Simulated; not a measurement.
Cd$_{2}$SeS

```
CELL_PARAMETERS angstrom
4.20711 0.00000 0.00000
-2.10356 3.64347 0.00000
0.00000 0.00000 20.64056
ATOMIC_POSITIONS crystal
Cd 0.66667 0.33333 0.32983
Cd 0.33333 0.66667 0.66316
Cd 0.00000 0.00000 0.99650
Cd 0.33333 0.66667 0.17034
Cd 0.00000 0.00000 0.50368
Cd 0.66667 0.33333 0.83701
S 0.33333 0.66667 0.29242
S 0.00000 0.00000 0.62576
S 0.66667 0.33333 0.95909
Se 0.00000 0.00000 0.12407
Se 0.66667 0.33333 0.45740
Se 0.33333 0.66667 0.79074
```

Space group R3m; a structure from a database of computed crystals, not necessarily the ambient phase; started from the Ga2AsP-160 prototype, which need not be the ambient phase.

All numbers below come from an electronic-structure code, DFT, PBEsol, plane waves, PAW.

Q: Predict the valence pseudo-density and electron localisation function between the atoms.

A: Cd–S (2.52 Å): the density is about 0.43 e/Å³ at the midpoint; the ELF peaks at about 0.90 in the valence shell of S, 0.8 Å from its nucleus, and is about 0.35 at the midpoint.
Cd–Se (2.63 Å): ρ is about 0.38 e/Å³ halfway; the ELF is about 0.40 at the midpoint.

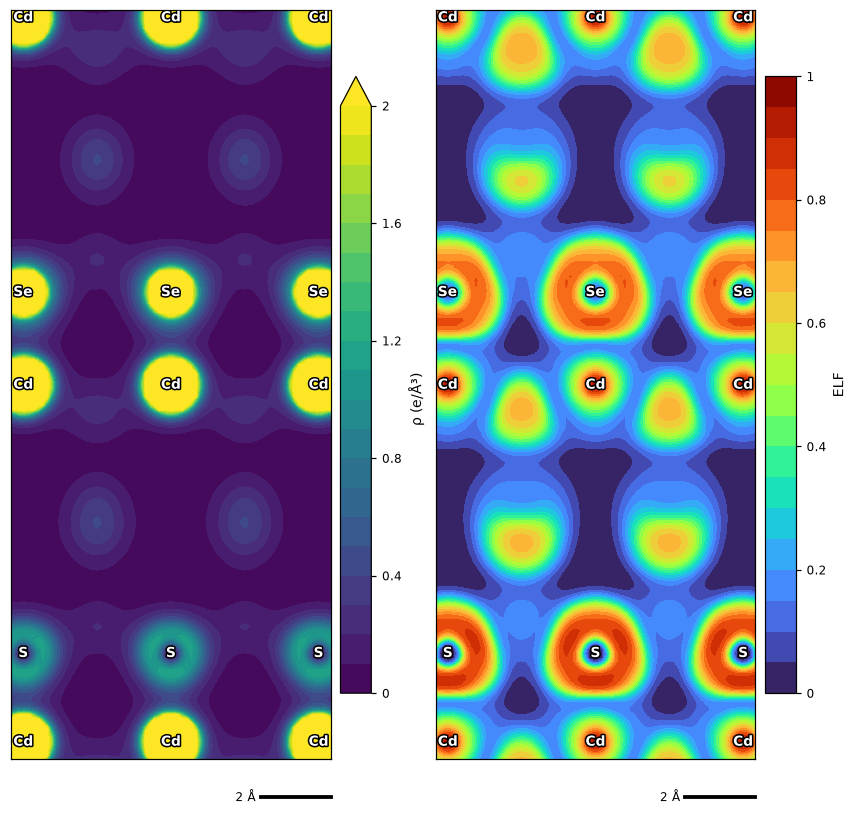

Computed valence pseudo-density and electron localisation function on the (100) plane of the conventional cell, in this order. 

The density is the valence pseudo-density of a PAW calculation; it isn't the true density close to the nuclei.

Run time: the PBEsol relaxation behind this (4 atoms in its input) needed 73 s of wall time on 2 threads of Intel Xeon at 2.5 GHz (Skylake/Cascade Lake), with a peak memory of 0.46 GiB. Launch command: `dft run input.yaml --threads 2 --pin off --max-ram 2211MiB --backend cpu --events-out ev --progress --plain --runs-dir out`. The host was shared with other jobs. The program was a development build.
